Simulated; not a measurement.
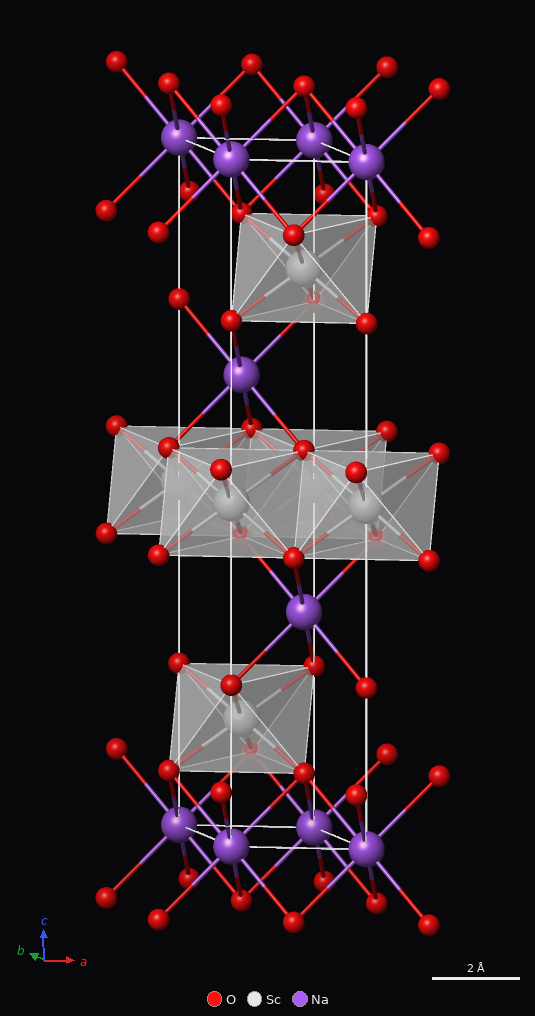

We look at a polyhedral model of the crystal slightly off an axis. The lines enclose the drawn cell (a repeat of the simulation cell); boundary atoms appear with their images. Some neighbours outside the box are added.

NaScO2, a = 3.156 Å, b = 3.136 Å, c = 16.187 Å, α = 90.00°, β = 90.00°, γ = 119.35°. Strictly the space group is P-1 (No. 2, within 0.01 Å). It is a distorted form of a rhombohedral (trigonal R) structure, space group R-3m (No. 166) within 0.25 Å: α-NaFeO₂ type. Provenance: a structure type filled with these elements by a generator (whether the compound takes this form wasn't checked). The cell was then strained or its atoms displaced on purpose. It was the input of a calculation with the program.

This one geometry was computed with an electronic-structure code (DFT, plane waves, PAW) at three levels of theory: HSE06, PBE and r2SCAN. It was relaxed with r2SCAN and then strained.

> Which level gives the highest pressure at this volume, and what does that say about its equilibrium volume?

Highest: PBE (3.4 GPa), which points to the largest equilibrium volume. Lowest, with the smallest volume: HSE06 (-0.2 GPa) and r2SCAN (0.0 GPa). Levels within 0.5 GPa of each other can't be told apart.

> How does the band gap change with the level of theory?

PBE: a gap of 4.03 eV, indirect; r2SCAN: a gap of 4.56 eV, indirect; HSE06: a gap of 5.80 eV, indirect.

> Collect the results in a table.

| level | cutoff (eV) | k-mesh of the run's cell | gap (eV) | pressure (GPa) |
| --- | --- | --- | --- | --- |
| HSE06 | 420 | 6×6×6 | 5.80 | -0.2 |
| PBE | 420 | 10×10×10 | 4.03 | 3.4 |
| r2SCAN | 500 | 10×10×10 | 4.56 | 0.0 |

Gaps are taken on the k-mesh, the band path or extra points of each run.

Wall time of the runs with 4 atoms in the input: PBE single point, 9.6 s; r2SCAN single point, 25 s; HSE06 single point, 2.5 min. They ran on 2 threads of Intel Xeon Platinum 8488C (Sapphire Rapids). Launch command: `dft run input.yaml --threads 2 --pin off --max-ram 2211MiB --backend cpu --events-out ev --progress --plain --runs-dir out`. The times give a sense of scale, and aren't a controlled comparison. The hosts were shared, and the program was a development build.
